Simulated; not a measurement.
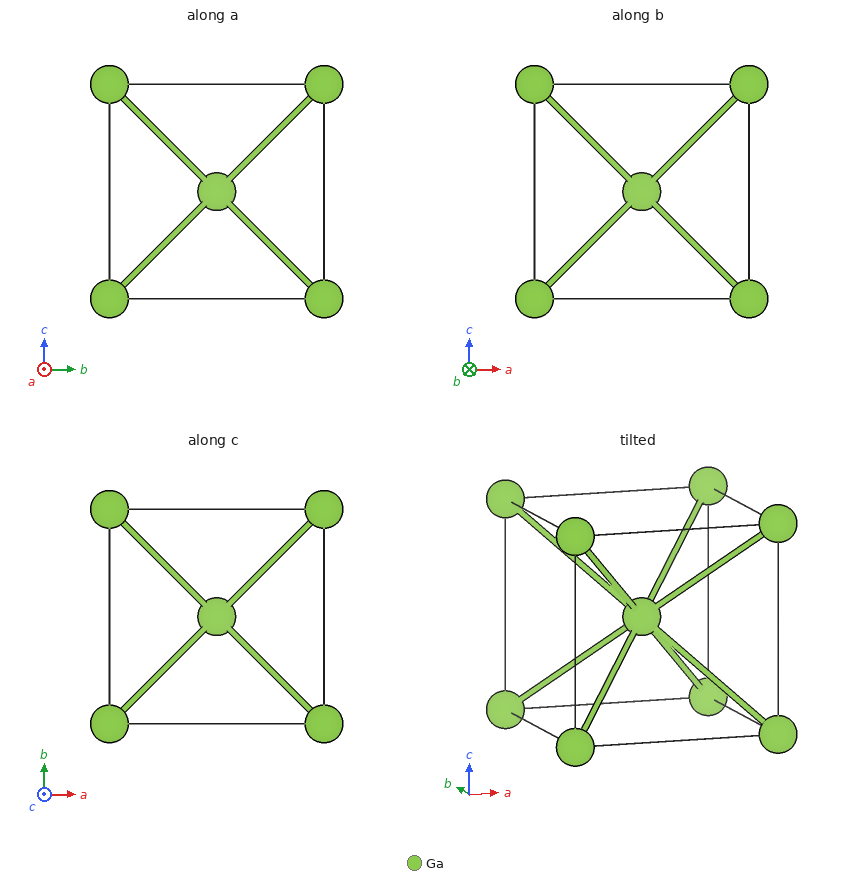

Ball-and-stick representation of a periodic structure, projected along the a axis, along the b axis, along the c axis and slightly off an axis. The conventional unit cell is drawn as a box.

Lattice parameters: a = 3.3065 Å, b = 3.3065 Å, c = 3.3065 Å, α = 90.000°, β = 90.000°, γ = 90.000°.

> Give the structure in the form of a CIF with its space group and independent sites.

```cif
data_structure
_symmetry_space_group_name_H-M 'I m -3 m'
_symmetry_Int_Tables_number 229
_cell_length_a 3.3065
_cell_length_b 3.3065
_cell_length_c 3.3065
_cell_angle_alpha 90.000
_cell_angle_beta 90.000
_cell_angle_gamma 90.000
_cell_volume 36.15
loop_
_atom_site_label
_atom_site_type_symbol
_atom_site_symmetry_multiplicity
_atom_site_Wyckoff_symbol
_atom_site_fract_x
_atom_site_fract_y
_atom_site_fract_z
_atom_site_occupancy
Ga1 Ga 2 a 0.0000 0.0000 0.0000 1
```

The cell started as a structure type filled with this element by a generator (whether the element takes this form wasn't checked). The cell was then set to another volume. It was the input of a calculation with the program.

Cost: the r2SCAN single point behind this needed 3.2 s of wall time on 2 threads (processor not recorded). The program was a development build.
